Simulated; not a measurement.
# Run report: HgSe, geometry relaxation

The run: geometry relaxation of HgSe (2 atoms in the cell). Method and program: DFT PBE, scalar-relativistic, plane waves, PAW, no spin polarisation.

The structure was made by a generator, so it may or may not be a known phase. Figures and captions count atoms from 1; the log counts them from 0 in places.

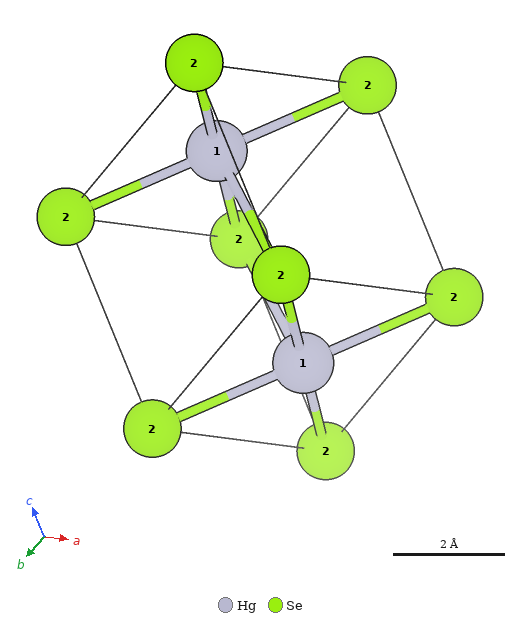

**Figure 1.** The starting structure (ball-and-stick view of the cell of the calculation, seen at an oblique angle; atoms are numbered from 1 in the order of the input). An atom can appear more than once, as a periodic image.

The input:
```yaml
crystal:
  lattice:
    - [-2.1152954017, 2.1152954017, 2.9911443683]
    - [2.1152954017, -2.1152954017, 2.9911443683]
    - [2.1152954017, 2.1152954017, -2.9911443683]
  atoms:
    - { symbol: Hg, position: [0.5, 0.5, 0.0] }
    - { symbol: Se, position: [0.0, 0.0, 0.0] }
basis:
  ecutwfc: 420
kpoints:
  mp_grid: { grid: [18, 18, 18] }
hamiltonian:
  xc: pbe
scf:
  occupations: { method: gaussian, width: 0.1 }
output:
  forces: true
  stress: true
  eigenvalues: true
relax:
  adjacent_minimum: "off"
  f_tol: 0.01
  max_steps: 30
  cell: { stress_tol: 0.1, fix: [volume] }
```

Launched with:
```bash
dft run input.yaml --threads 1 --pin off --max-ram 2560MiB --backend cpu --events-out ev --progress --plain --runs-dir out
```

The program's output:
```
Engine: dft, x86_64-unknown-linux-gnu
Pseudopotentials: kind: paw
Pseudopotential: Hg, paw, valence charge 20, recommended cutoff 420 eV (normal), Hg.paw
Pseudopotential: Se, paw, valence charge 16, recommended cutoff 420 eV (normal), Se.paw
Functional definition: PBE
  parameter kappa = 0.804
  parameter beta = 0.06672455060314922
  exchange = pbe_x(kappa = kappa, mu = beta*pi^2/3)
  correlation = pbe_c(beta = beta)
Crystal: 2 atoms, lattice volume = 53.535 Å³
Basis set: ecut = 420 eV, 1037 PW (Γ), exchange–correlation on 60×60×60 points (8 copies of the dense FFT grid, shifted against one another)
Bands: 22, of which v1, the nominal top of the filled ones, is band 18 counted from 1 (17 counted from 0)
Symmetry: 16 space group operations
Space group: I4/mmm (ITA 139), of the structure as read, at distance tolerance 3.8e-5 Å
k-points: 480 of 5832
Non-local potential: Hg, projectors of the file, l = 0: 3, l = 1: 2, l = 2: 2, l = 3: 1
Non-local potential: Se, projectors of the file, l = 0: 2, l = 1: 2, l = 2: 3, l = 3: 1
PAW form: soft (Blöchl's): semilocal exchange-correlation on the pseudo side does not see the compensation charge
PAW one-centre angular grid: Hg, 590 points (default); XC on 64 Gauss nodes
PAW one-centre angular grid: Se, 590 points (default); XC on 64 Gauss nodes
Initial density: superposition of atomic densities (neutral atoms: chi_scale 0, normalization atom), corrected by the library's trained network
Initial wavefunctions: pseudopotential atomic-orbital guess
Functional: x = pbe(κ = 0.804, μ = 0.2195149727645171), c = pbe(β = 0.06672455060314922)
SCF iter   1: F=—  HF=-19282.571398 eV  |F-HF|=—  |Δ(HF+E_count)|=         —  Δρ=8.46e-4  dr2=7.30e-4  ethr=1.77e-3  ⟨swp⟩=5.5  Hψ=44073  notcnv=0
preconditioner: auto → LDOS  [metal: Δε(μ)=0.008 eV  Ē_g=10.636 eV  σ=0.100 eV  W_gap=0.05  n_scr=14 (ndim 8)  ℏωp=21.5 eV  f_vac=0.055  D(μ)=1.66/eV (n_scr^D=14)  β→1.0]
SCF iter   2: F=—  HF=-19282.572176 eV  |F-HF|=—  |Δ(HF+E_count)|=   7.78e-4  Δρ=3.98e-4  dr2=1.18e-4  ethr=2.03e-6  ⟨swp⟩=2.1  Hψ=19328  notcnv=0
SCF iter   3: F=—  HF=-19282.572160 eV  |F-HF|=—  |Δ(HF+E_count)|=   1.51e-5  Δρ=2.10e-4  dr2=1.98e-5  ethr=3.28e-7  ⟨swp⟩=2.0  Hψ=18716  notcnv=0
SCF iter   4: F=—  HF=-19282.572150 eV  |F-HF|=—  |Δ(HF+E_count)|=   1.06e-5  Δρ=2.65e-5  dr2=2.79e-7  ethr=5.49e-8  ⟨swp⟩=2.0  Hψ=18767  notcnv=0
iter 5 did not close the SCF: its close was put off for the readings that it lacked (scf_convergence_deferred on its scf_iter line)
SCF iter   5: F=-19282.572150 eV  HF=-19282.572150 eV  |F-HF|=2.20e-8  |Δ(HF+E_count)|=   3.89e-7  Δρ=7.39e-6  dr2=3.08e-8  ethr=7.76e-10  ⟨swp⟩=2.0  Hψ=17363  notcnv=0
SCF iter   6: F=-19282.572150 eV  HF=-19282.572150 eV  |F-HF|=1.38e-9  |Δ(HF+E_count)|=   2.94e-9  Δρ=2.05e-6  dr2=2.39e-9  ethr=8.54e-11  ⟨swp⟩=2.0  Hψ=36571  notcnv=0
SCF 1 converged in 6 iterations: F = -19282.572150 eV  dr2 = 2.39e-9
  greatest PAW one-centre occupation: 1.000 electrons in one spin orbital (limit 2), on the Hg atom at site 0 (counted from 0), in its partial waves of l = 0
relax step   1: F+E_penalty+E_count = -19282.57215022 eV  Δ(F+E_penalty+E_count) = +0.000e0 eV  max|allowed force component| = 1.883e-29 eV/Å  Δτ_max = 0.0000 Å  P = -4.224 GPa  Ω = 53.535 Å³  fix = [volume]  reactions: volume -4.224 GPa  (6 SCF iters, dr2 threshold 1.00e-7 eV, accepted)
Initial density: handed on by an earlier stage of this run
Initial wavefunctions: pseudopotential atomic-orbital guess (no wavefunctions were taken with the density)
iter 1 solved again at ethr=4.30e-8 eV; its pass at ethr=3.10e-3 eV (dr2=1.55e-5 eV) is discarded
SCF iter   1: F=—  HF=-19282.572149 eV  |F-HF|=—  |Δ(HF+E_count)|=         —  Δρ=2.12e-6  dr2=2.61e-9  ethr=4.30e-8  ⟨swp⟩=3.0  Hψ=72139  notcnv=0
preconditioner: auto → LDOS  [metal: Δε(μ)=0.013 eV  Ē_g=10.621 eV  σ=0.100 eV  W_gap=0.08  n_scr=14 (ndim 8)  ℏωp=21.5 eV  f_vac=0.053  D(μ)=1.66/eV (n_scr^D=14)  β→1.0]
SCF iter   2: F=—  HF=-19282.572150 eV  |F-HF|=—  |Δ(HF+E_count)|=   1.59e-6  Δρ=6.24e-7  dr2=1.39e-10  ethr=7.24e-12  ⟨swp⟩=3.0  Hψ=22869  notcnv=0
SCF iter   3: F=-19282.572150 eV  HF=-19282.572150 eV  |F-HF|=5.09e-11  |Δ(HF+E_count)|=  1.20e-10  Δρ=3.00e-7  dr2=3.74e-11  ethr=1.00e-12  ⟨swp⟩=5.8  Hψ=46402  notcnv=0
SCF 2 converged in 3 iterations: F = -19282.572150 eV  dr2 = 3.74e-11
relax step   2: F+E_penalty+E_count = -19282.57215022 eV  Δ(F+E_penalty+E_count) = -1.488e-9 eV  max|allowed force component| = 1.893e-29 eV/Å  Δτ_max = 0.0000 Å  P = -4.225 GPa  Ω = 53.535 Å³  fix = [volume]  reactions: volume -4.225 GPa  stress off target by 5.47e-6 GPa on what of the cell is left free  SCF on the basis re-selected at this cell (its energy is not comparable with the rows above)  (3 SCF iters)
```

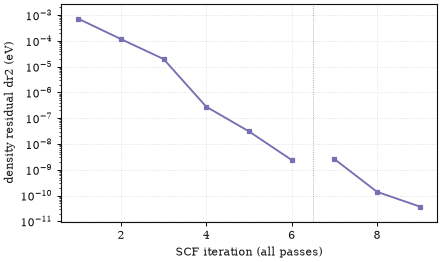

**Figure 2.** Convergence of the self-consistent field: density residual dr2 against the SCF iteration. The dotted lines part the SCF passes of the relaxation: geometry steps, rejected trials and re-solves on a re-selected basis. The passes take 6 and 3 iterations.

```
basis re-selected at this cell: Δ(F+E_penalty+E_count) = -1.488e-9 eV, ΔP = -0.000 GPa vs the last step (what re-selecting the basis moved, of the pressure what is left beyond the Pulay correction that the steps carried, after the strain that the cell walked since its last selection, with what the two solves' SCF thresholds leave and, on support functions, any second-order correction that the steps lacked; it is no measure of the basis error at this ecutwfc). This SCF's stress stands 5.47e-6 GPa from its target on what of the cell is left free (relax.cell.stress_tol is 1.00e-1 GPa) and its largest allowed force component is 1.89e-29 eV/Å (relax.f_tol is 1.00e-2 eV/Å): within both
SCF converged after 3 iterations
Free energy (F): -19282.572150 eV
Harris-Foulkes:  -19282.572150 eV  (|F-HF|=5.09e-11)
Internal energy: -19282.563856 eV  (E = F + TS)
E sigma→0 (E₀):  -19282.568003 eV
Entropy (-TS):   -0.008294 eV (-4.147 meV/atom)
Fermi energy:    9.185829 eV
--- Per-component energies (eV) ---
  E_band       = -841.055135
  E_kinetic    = 718.135584
  E_local      = -5226.354711  (includes V_loc(G=0)·N_el)
  E_nonlocal   = -521.449144
  E_hartree    = 2384.788657
  E_xc         = -322.432556
  E_vxc        = -357.524559  (∫ρ·V_xc dr)
  E_paw        = -11856.413281  (= ΣΔE_a)
  E_vpaw       = -223.439667  (= ΣTr[D̂ρ^β])
  E_aug_tail   = 0.000334  (compensation charges beyond the density's cutoff)
  E_ewald      = -4458.838739
  E_smearing   = -0.008294  (= −TS)
  E_closure    = 0.000000  (closes the sum)
  Σ components = -19282.572150   (vs F -19282.572150, Δ=0.00e0)
--- Forces (eV/Å), atoms counted from 1 ---
  atom   1  Hg    -0.00000000    -0.00000000     0.00000000
  atom   2  Se     0.00000000     0.00000000     0.00000000
  max |Σ_I F_I| component: 3.79e-29 eV/Å
--- Stress (GPa, compression-positive) ---
       -4.224533       0.000000      -0.000000
        0.000000      -4.224533       0.000000
        0.000000       0.000000      -4.224541
  P = ⅓ Tr σ = -4.2245 GPa (-42.245 kbar)
--- Band table (eV; the first three rows and the last of 480) ---
  k-point 0: bands = ["-104.8396", "-53.3007", "-53.3006", "-53.3006", "-37.9759", "-37.9757", "-37.9755", "-37.9755", "-37.9755", "-3.5068", "3.1798", "3.1800", "3.1981", "3.1981", "3.1983", "7.6127", "8.4145", "8.4152", "8.4152", "18.3148", "18.3148", "18.3152"]
  k-point 1: bands = ["-104.8396", "-53.3007", "-53.3007", "-53.3006", "-37.9759", "-37.9757", "-37.9755", "-37.9755", "-37.9754", "-3.4824", "3.1516", "3.1829", "3.1938", "3.2026", "3.2028", "7.1905", "8.3881", "8.3888", "8.9682", "17.6057", "17.8331", "17.8342"]
  k-point 2: bands = ["-104.8396", "-53.3007", "-53.3007", "-53.3007", "-37.9759", "-37.9757", "-37.9755", "-37.9755", "-37.9754", "-3.4129", "3.0762", "3.1815", "3.1917", "3.2165", "3.2167", "6.6695", "8.3087", "8.3094", "9.8387", "16.2127", "17.3565", "17.4715"]
  k-point 479: bands = ["-104.8396", "-53.3012", "-53.3009", "-53.3009", "-37.9759", "-37.9757", "-37.9755", "-37.9754", "-37.9754", "-2.8575", "3.0569", "3.2822", "3.4517", "3.4517", "3.7562", "5.6266", "7.2313", "7.2806", "7.2806", "15.4715", "17.8473", "18.6141"]
--- Relaxed structure (1 steps of the walk, 1 accepted, 1 SCFs on fresh bases) ---
  F+E_penalty+E_count = -19282.57215022 eV   max|allowed force component| = 1.893e-29 eV/Å   (the final SCF, on the basis selected at the relaxed cell)
  cell:  # Å, volume = 53.5352 Å³
    - [-2.1152954017, 2.1152954017, 2.9911443683]
    - [2.1152954017, -2.1152954017, 2.9911443683]
    - [2.1152954017, 2.1152954017, -2.9911443683]
  atoms:
    - { symbol: Hg, position: [0.5, 0.5, 0.0] }
    - { symbol: Se, position: [0.0, 0.0, 0.0] }
```

Trajectory as extended XYZ (Å, eV, eV/Å), 2 frames, from step=1 to step=2:
```
2
Lattice="-2.1153 2.1153 2.9911 2.1153 -2.1153 2.9911 2.1153 2.1153 -2.9911" Properties=species:S:1:pos:R:3:forces:R:3 step=1 energy=-19282.57215 pressure_GPa=-4.22
Hg    0.0000    0.0000    2.9911    0.0000   0.0000   0.0000
Se    0.0000    0.0000    0.0000    0.0000   0.0000   0.0000
2
Lattice="-2.1153 2.1153 2.9911 2.1153 -2.1153 2.9911 2.1153 2.1153 -2.9911" Properties=species:S:1:pos:R:3:forces:R:3 step=2 energy=-19282.57215 pressure_GPa=-4.22
Hg    0.0000    0.0000    2.9911    0.0000   0.0000   0.0000
Se    0.0000    0.0000    0.0000    0.0000   0.0000   0.0000
```

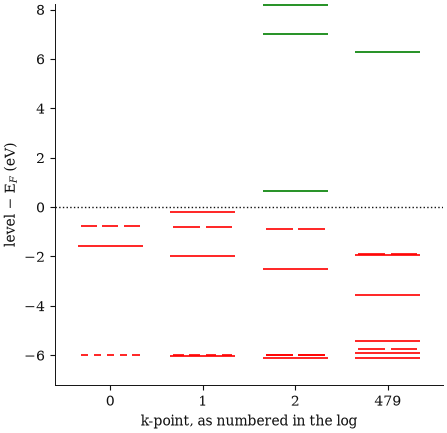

**Figure 3.** Kohn–Sham levels near the Fermi level (dotted) at the few k-points that the log prints; levels within 0.02 eV of each other stand side by side. The system is metallic on the full mesh.

Results in brief:

- outcome: converged
- space group (tolerance 0.01 Å): Fm-3m (225)
- electrons treated: 36
- free energy: −19282.5722 eV
- Fermi energy: 9.186 eV
- gap on the k-point mesh: none (metallic)
- pressure: −4.22 GPa
- final volume: 53.54 Å³
- largest force (length of the vector) at the end: under 0.001 eV/Å
- final cell: a = 4.230 Å, b = 4.230 Å, c = 4.230 Å, α = 120.00°, β = 120.00°, γ = 90.01°
- hardware: 1 thread of AMD EPYC (Zen 5), 16 GiB of memory available, shared host
- wall time: 16 s
- peak memory: 0.76 GiB

Notes:

Spin–orbit coupling is left out, which matters for Hg.
